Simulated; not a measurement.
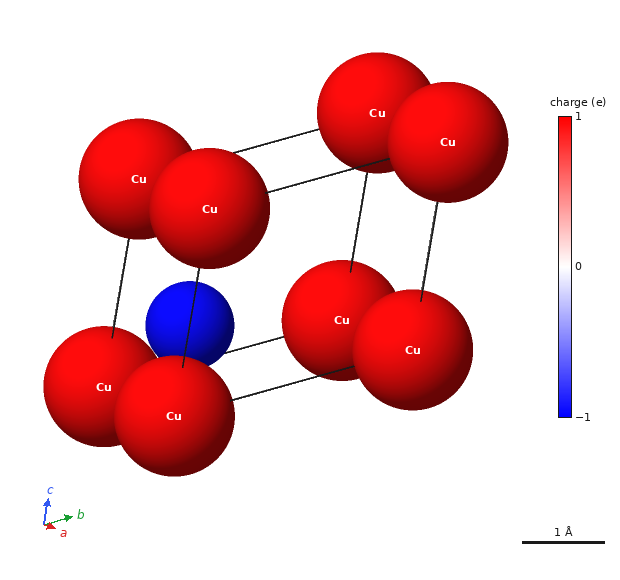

Spheres-only representation of a periodic structure, projected slightly off an axis. The lines enclose the simulation cell; boundary atoms appear with their images. The atoms of this CuO cell are coloured by their Bader charge.

Theory: DFT, PAW plane waves, PBE+U. Numerical settings: an energy cutoff of 420 eV, a 9×9×9 k-point grid, Fermi-Dirac smearing of 0.031 eV, U_eff = 5.03 eV on Cu d, collinear spins. The state is ferromagnetic.

What do the colours say about charge transfer?

Most positive: Cu; most negative: O. Charges: about Cu +0.9 e; O -0.9 e.

Provenance: a generated cell, made by putting these elements into a known structure type (the compound may or may not exist in this form); not relaxed. The program was used for an electronic-structure calculation on it.

At this level of theory the cell isn't at rest (compressed, at 5 GPa), so its distances can differ from those at equilibrium, the more so the softer the solid, and its magnetic state may change on relaxation.

Time and hardware: the run behind this (2 atoms in its input) took 34 s of wall time on one thread (processor not recorded). The program was a development build.
